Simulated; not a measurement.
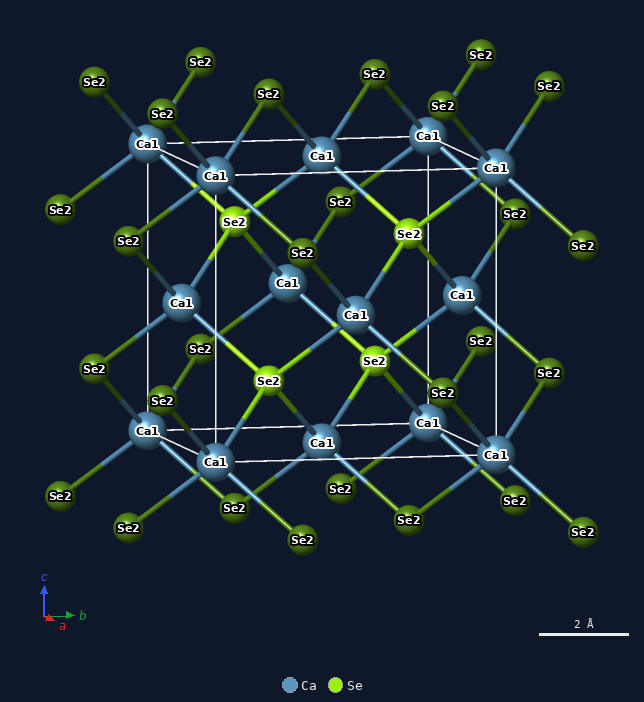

*The input geometry (ball-and-stick view of the cell 4 times as large as that of the calculation, set on its symmetry axes, seen slightly off an axis; neighbours outside the cell are drawn fainter; atoms are numbered from 1 in the order of the input).*

## CaSe: single-point calculation

CaSe (2 atoms in the cell), computed with DFT r2SCAN, scalar-relativistic, plane waves, PAW, no spin polarisation.

The structure was built on a prototype by a generator; it need not be a known phase. Figures and captions count atoms from 1; the log counts them from 0 in places.

**Input**
```yaml
crystal:
  lattice:
    - [0.0, 3.2795060436, 3.2795060436]
    - [3.2795060436, 0.0, 3.2795060436]
    - [3.2795060436, 3.2795060436, 0.0]
  atoms:
    - { symbol: Ca, position: [0.0, 0.0, 0.0] }
    - { symbol: Se, position: [0.25, 0.25, 0.25] }
basis:
  ecutwfc: 500
  ecutrho_ratio: 4
kpoints:
  mp_grid: { grid: [6, 6, 6] }
  band_path:
    path:
      - [[0.0, 0.0, 0.0], [-0.5, -0.5, 0.0], [-0.375, -0.375, 0.25]]
      - [[-0.375, 0.0, 0.375], [0.0, 0.0, 0.0], [0.0, 0.0, 0.5], [-0.5, -0.25, 0.25], [-0.5, -0.5, 0.0]]
    npoints: 14
hamiltonian:
  xc: r2scan
scf:
  occupations: { method: gaussian, width: 0.05 }
  n_extra_bands: 11
output:
  forces: true
  stress: true
  eigenvalues: true
  populations: true
  dos: { projected: true, de: 0.02, nscf_kmesh: { grid: [9, 9, 9] } }
  bader: true
  write_density: true
  write_potential: true
  elf: true
  volumetric_format: npy
```

Run as:
```bash
dft run input.yaml --threads 2 --pin off --max-ram 2662MiB --backend cpu --events-out ev --progress --plain --runs-dir out
```

**Output**
```
scf.n_extra_bands = 11 over 13 filled bands (N_el = 26.0): the run solves 24 bands
Engine: dft, aarch64-unknown-linux-gnu
Pseudopotentials: kind: paw
Pseudopotential: Ca, paw, valence charge 10, recommended cutoff 500 eV (meta_gga), Ca.paw
Pseudopotential: Se, paw, valence charge 16, recommended cutoff 500 eV (meta_gga), Se.paw
Functional definition: r2SCAN
  parameter k0 = 0.174
  parameter k1 = 0.065
  parameter a1 = 4.9479
  exchange = r2scan_x(k0 = k0, k1 = k1, a1 = a1)
  correlation = r2scan_c
Crystal: 2 atoms, lattice volume = 70.543 Å³
Basis set: ecut = 500 eV, 1807 PW (Γ), exchange–correlation on 144×144×144 points (64 copies of the dense FFT grid, shifted against one another)
Bands: 24, of which v1, the nominal top of the filled ones, is band 13 counted from 1 (12 counted from 0)
Symmetry: 24 space group operations
Space group: F-43m (ITA 216), of the structure as read, at distance tolerance 4.1e-5 Å
k-points: 16 of 216 (time reversal used)
Non-local potential: Ca, projectors of the file, l = 0: 3, l = 1: 2, l = 2: 2
Non-local potential: Se, projectors of the file, l = 0: 2, l = 1: 2, l = 2: 3, l = 3: 1
PAW form: soft (Blöchl's): semilocal exchange-correlation on the pseudo side does not see the compensation charge
PAW frozen core: Ca, regenerated for the run's functional (the file was generated under x = pbe(κ = 0.804, μ = 0.2195149727645171), c = pbe(β = 0.06672455060314922))
PAW frozen core: Se, regenerated for the run's functional (the file was generated under x = pbe(κ = 0.804, μ = 0.2195149727645171), c = pbe(β = 0.06672455060314922))
PAW one-centre angular grid: Ca, 302 points (default); XC on 160 Gauss nodes
PAW one-centre angular grid: Se, 590 points (default); XC on 160 Gauss nodes
Initial density: superposition of atomic densities (neutral atoms: chi_scale 0, normalization atom), corrected by the library's trained network
Initial wavefunctions: pseudopotential atomic-orbital guess
Functional: x = r2scan, c = r2scan; τ floored in thin density (d = 2e-4 eV/Å³)
SCF iter   1: F=—  HF=-7303.801667 eV  |F-HF|=—  |Δ(HF+E_count)|=         —  Δρ=5.04e-3  dr2=2.81e-2  dr2_τ=9.24e-3  ethr=1.77e-3  ⟨swp⟩=6.9  Hψ=2322  notcnv=0  defer=10
preconditioner: auto → none  [insulator: Δε(μ)=3.796 eV  Ē_g=11.847 eV  σ=0.050 eV  W_gap=1.00  n_scr=14 (ndim 8)  ℏωp=12.5 eV  f_vac=0.189  D(μ)=0.00/eV (n_scr^D=0)  ε∞_Penn≈2.1]
SCF iter   2: F=—  HF=-7303.834589 eV  |F-HF|=—  |Δ(HF+E_count)|=   3.29e-2  Δρ=1.69e-3  dr2=1.87e-3  dr2_τ=4.76e-4  ethr=1.08e-4  ⟨swp⟩=2.5  Hψ=769  notcnv=0  defer=50
SCF iter   3: F=—  HF=-7303.834554 eV  |F-HF|=—  |Δ(HF+E_count)|=   3.52e-5  Δρ=7.71e-4  dr2=2.72e-4  dr2_τ=2.35e-5  ethr=7.18e-6  ⟨swp⟩=2.7  Hψ=500  notcnv=0  defer=50
SCF iter   4: F=—  HF=-7303.834700 eV  |F-HF|=—  |Δ(HF+E_count)|=   1.46e-4  Δρ=2.80e-4  dr2=3.59e-5  dr2_τ=5.82e-6  ethr=1.04e-6  ⟨swp⟩=2.0  Hψ=466  notcnv=0  defer=50
SCF iter   5: F=—  HF=-7303.834715 eV  |F-HF|=—  |Δ(HF+E_count)|=   1.51e-5  Δρ=4.92e-5  dr2=7.90e-7  dr2_τ=1.13e-7  ethr=1.38e-7  ⟨swp⟩=2.4  Hψ=471  notcnv=0  defer=50
SCF iter   6: F=-7303.834716 eV  HF=-7303.834716 eV  |F-HF|=7.51e-9  |Δ(HF+E_count)|=   6.28e-7  Δρ=5.95e-6  dr2=9.85e-9  dr2_τ=1.76e-9  ethr=3.85e-10  ⟨swp⟩=13.4  Hψ=2634  notcnv=0
SCF 1 converged in 6 iterations: F = -7303.834716 eV  dr2 = 9.85e-9
  greatest PAW one-centre occupation: 1.000 electrons in one spin orbital (limit 2), on the Se atom at site 1 (counted from 0), in its partial waves of l = 2
```

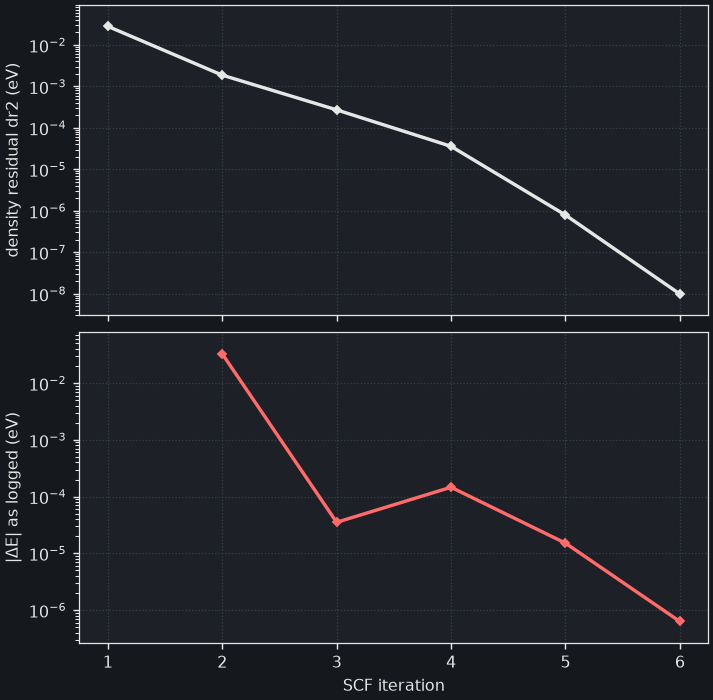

*Convergence of the self-consistent field: density residual dr2 and size of the energy change against the SCF iteration.*

The residual falls at every step.

```
NSCF: frozen V_eff on 86 k-points
NSCF: frozen V_eff on 35 k-points
SCF converged after 6 iterations
Free energy (F): -7303.834716 eV
Harris-Foulkes:  -7303.834716 eV  (|F-HF|=7.51e-9)
Internal energy: -7303.834716 eV  (E = F + TS)
E sigma→0 (E₀):  -7303.834716 eV
Fermi energy:    4.662459 eV
--- Per-component energies (eV) ---
  E_band       = -610.349306
  E_kinetic    = 397.601144
  E_local      = -3799.754243  (includes V_loc(G=0)·N_el)
  E_nonlocal   = -533.235048
  E_hartree    = 1731.136491
  E_xc         = -236.029426
  E_vxc        = -301.054240  (∫ρ·V_xc dr)
  E_paw        = -2788.200239  (= ΣΔE_a)
  E_vpaw       = 146.761294  (= ΣTr[D̂ρ^β])
  E_aug_tail   = -0.000212  (compensation charges beyond the density's cutoff)
  E_vtau       = 17.057568  (kinetic-family band-sum trace: ∫τ·v_τ [+ j·A + Jᵃ·Aᵃ] dr)
  E_ewald      = -2073.367749
  E_core_change = -1.985436  (= ΣΔE_core)
  E_smearing   = -0.000000  (= −TS)
  E_closure    = 0.000000  (closes the sum)
  Σ components = -7303.834716   (vs F -7303.834716, Δ=0.00e0)
--- Forces (eV/Å), atoms counted from 1 ---
  atom   1  Ca     0.00000000    -0.00000000     0.00000000
  atom   2  Se    -0.00000000     0.00000000    -0.00000000
  max |Σ_I F_I| component: 1.56e-16 eV/Å
--- Stress (GPa, compression-positive) ---
       -0.001217       0.000000      -0.000000
       -0.000000      -0.001217       0.000000
       -0.000000       0.000000      -0.001217
  P = ⅓ Tr σ = -0.0012 GPa (-0.012 kbar)
--- Band table (eV; the first three rows and the last of 16) ---
  k-point 0: bands = ["-42.6250", "-42.6250", "-42.6250", "-42.6214", "-42.6214", "-37.7907", "-17.9179", "-17.9179", "-17.9179", "-7.9014", "2.7223", "2.7223", "2.7223", "6.5121", "8.7541", "8.7541", "10.8062", "10.8062", "10.8062", "12.5886", "12.5886", "12.5886", "15.8944", "16.8350"]
  k-point 1: bands = ["-42.6250", "-42.6250", "-42.6250", "-42.6214", "-42.6214", "-37.7902", "-17.9299", "-17.9194", "-17.9194", "-7.8348", "2.3291", "2.7448", "2.7448", "7.2708", "8.6276", "8.6276", "10.3521", "10.8013", "10.8013", "11.8369", "12.8091", "12.8091", "15.8071", "16.0819"]
  k-point 2: bands = ["-42.6251", "-42.6249", "-42.6249", "-42.6213", "-42.6213", "-37.7892", "-17.9537", "-17.9223", "-17.9223", "-7.6999", "1.7890", "2.7832", "2.7832", "8.3092", "8.6467", "8.6467", "9.5581", "10.2658", "10.2658", "11.5326", "13.4212", "13.4212", "15.7690", "16.3098"]
  k-point 15: bands = ["-42.6251", "-42.6249", "-42.6249", "-42.6214", "-42.6213", "-37.7879", "-17.9642", "-17.9362", "-17.9321", "-7.5444", "1.8280", "2.4181", "2.7139", "6.9140", "8.3449", "9.3467", "9.5933", "10.1228", "11.7760", "12.7734", "13.1805", "13.3406", "16.1298", "16.7635"]
--- Löwdin populations: 2 sites ---
  site symbol       q [e]
     0     Ca      8.4230
     1     Se     17.3509
  spilling = 0.008698 (of n_electrons = 26.000000)
--- Bader charges: 2 sites ---
  site symbol  charge [e]  shift [e]
     0     Ca      1.5075     0.0001
     1     Se     -1.5075     0.0001
  estimated error of the sums over rays = 3.0e-4 e
```

**File bader_charges.tsv**
```
# site	symbol	x_ang	y_ang	z_ang	partial_charge_e	electrons	volume_ang3	relative_density_drop	shared_charge_e	partial_wave_shift_e
# quadrature_error_electrons = 3.0e-4
0	Ca	0.0000	0.0000	0.0000	1.50749	18.49251	16.35	-	1.50749	0.00009
1	Se	1.6398	1.6398	1.6398	-1.50749	35.50749	54.06	-	-1.50749	0.00009
```

**File populations.tsv**
```
# site	symbol	l	j	q
# orbitals = lowdin
# n_electrons = 26.000000
# spilling = 0.008698
0	Ca	0_3S	-	1.994107
0	Ca	0_4S	-	0.432861
0	Ca	1_3P	-	5.996024
1	Se	0_4S	-	1.859181
1	Se	1_4P	-	5.492019
1	Se	2_3D	-	9.999660
```

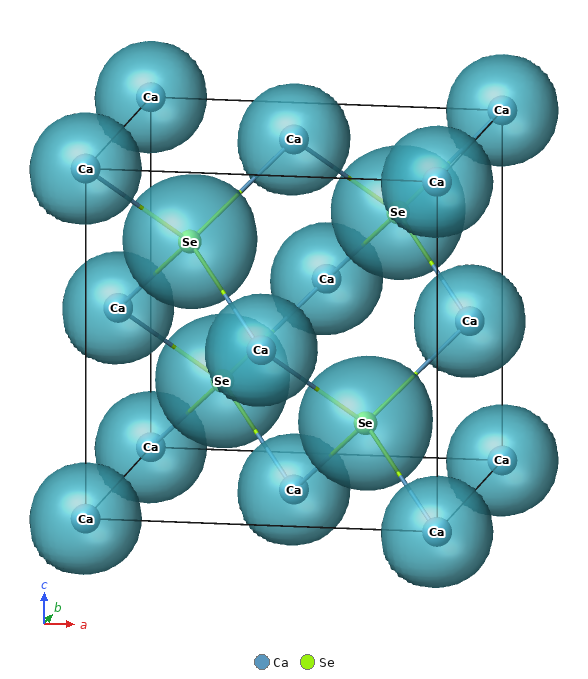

*Isosurface of the valence electron density at 0.3 e/Å³ (cyan), seen slightly off an axis. Sticks mark near contacts. The outline is the cell set on symmetry axes.*

At this value the density breaks into separate islands; it holds about 85 % of the electrons treated as valence (semicore included). It is pinched off along the Ca–Se (2.84 Å) contacts. On the grid the lowest density along these lines, outside the cores, is 0.2 e/Å³ (Ca–Se, 2.84 Å). In a PAW calculation such maps are meaningful between the atoms, not at the nuclei.

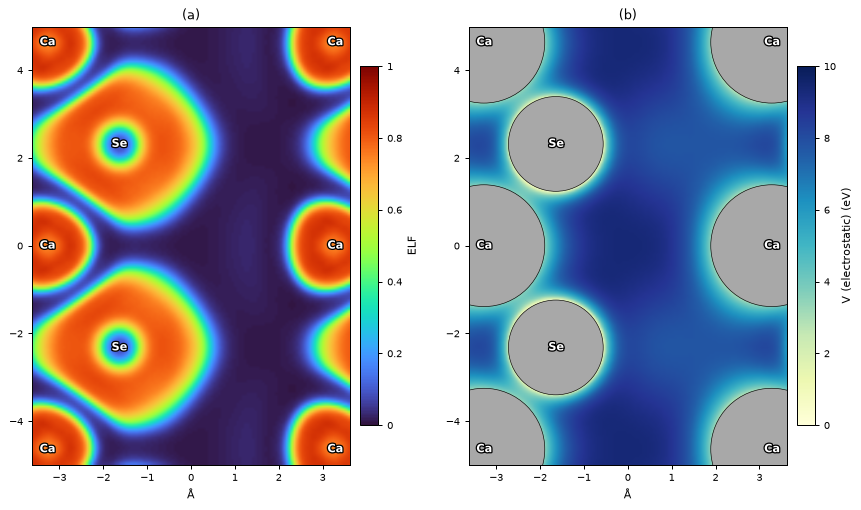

*(a) ELF; (b) electrostatic potential energy of an electron on the (101) plane of the conventional cell. Grey discs, where drawn, cover atomic cores.*

The section cuts through Ca and Se sites. Ca–Se (2.84 Å): the ELF is about 0.45 at the midpoint (a largely ionic contact). The strong features right at Ca lie inside the PAW spheres (semicore, d or f shells) and say nothing about bonding. Outside the cores the potential energy rises away from the atoms and is highest about 2.8 Å from the nearest atoms; outside the discs it spans about 9 eV, and its zero is arbitrary.

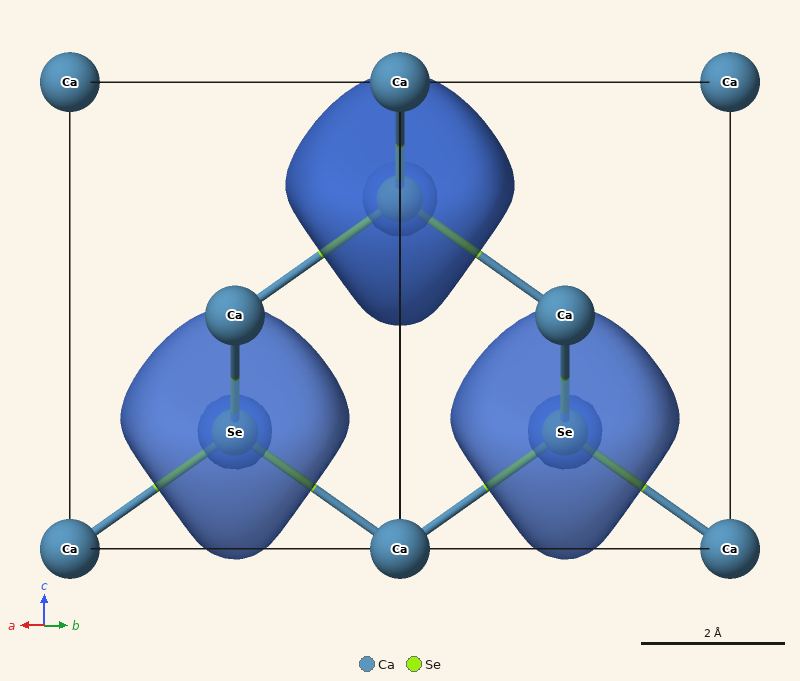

*Isosurface of the ELF at 0.6 (blue), seen along [110]. Core shells and regions of very low density are left out. Sticks mark near contacts. The outline is the cell set on symmetry axes.*



**Results in brief**

```csv
quantity,value
outcome,converged
space group (tolerance 0.01 Å),F-43m (216)
electrons treated,26
free energy,−7303.8347 eV
Fermi energy,4.662 eV
gap on the k-point mesh,3.70 eV
gap on the band path,3.70 eV
pressure,0.00 GPa
largest force (length of the vector),under 0.001 eV/Å
hardware,"2 threads of Arm Neoverse V1, 24 GiB of memory available, shared host"
wall time,19 s (CPU time 38 s)
peak memory,0.51 GiB
```
